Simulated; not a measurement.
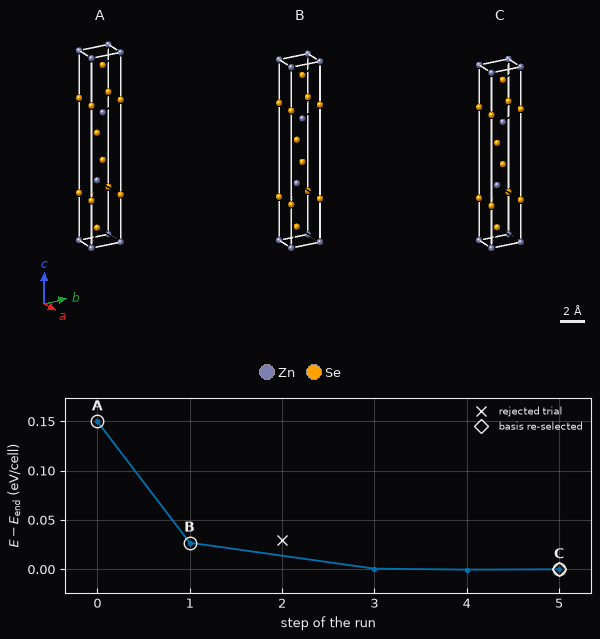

Frames of a relaxation of crystalline ZnSe₂ (built on the cadmium chloride_166 type) (coarse preliminary run), marked on the history of the run. The picture is a ball-and-stick view of the conventional cell (3 times the calculation's cell), seen slightly off an axis. Lengths and directions refer to the drawn axes.

Case: cadmium chloride type (R-3m, No. 166).

Level of theory: DFT r2SCAN, scalar-relativistic, plane waves, PAW. Settings: plane-wave cutoff 500 eV; k-point mesh 6 × 6 × 6; occupations gaussian; smearing width 0.1 eV; no spin polarisation; cell and atoms relaxed; force threshold 0.04 eV/Å; at most 70 steps.

### What happens along the run?

The largest moves relative to the cell, 0.14 Å, are those of Se atoms. Zn stays in place. The drawn cell changes as follows: a = b 3.694 → 3.702 Å (+0.2 %), c 16.735 → 15.458 Å (−7.6 %); the volume changes by −7.2 %. Among the contacts that change: Se–Se 3.511 → 3.133 Å, Se–Zn 2.548 → 2.572 Å. The space group stays R-3m (No. 166). The energy falls by 0.150 eV per cell of the calculation in 3 accepted moves (5 points after the start). The largest force component goes from 0.47 to 0.00095 eV/Å. Pressure: −0.88 GPa at the start and 0.01 GPa at the end. The line search rejected the trial step at point 2 of the run, counted from 0. At 1 point the geometry stayed and the basis and grid were re-selected for the new cell (energy shift of 0.3 meV per cell of the calculation at most each time). Cost: 59 s on 1 thread of Arm Neoverse V2, on a shared host, peak memory 0.55 GiB. Energy changes below include the shifts from bases selected anew. From step 0 to 1: Se atoms move most (0.15 Å), volume −7.9 %, energy −0.123 eV per cell of the calculation. From step 1 to 5: volume +0.8 %, energy −27.0 meV per cell of the calculation.

| step | E − E(0), meV/atom | largest force component, eV/Å | pressure, GPa | volume, Å³/atom | note |
| --- | --- | --- | --- | --- | --- |
| 0 | 0.00 | 0.4692 | -0.88 | 21.973 |  |
| 1 | -40.97 | 0.0190 | 0.26 | 20.236 |  |
| 2 | -40.16 | 0.4198 | 1.28 | 19.844 | rejected |
| 3 | -49.74 | 0.0177 | -0.34 | 20.505 |  |
| 4 | -50.07 | 0.0009 | 0.02 | 20.391 |  |
| 5 | -49.97 | 0.0009 | 0.01 | 20.391 | same geometry, new basis |

Limits of the set-up: without a dispersion correction the spacing of layers or molecules that only dispersion holds together is unreliable.
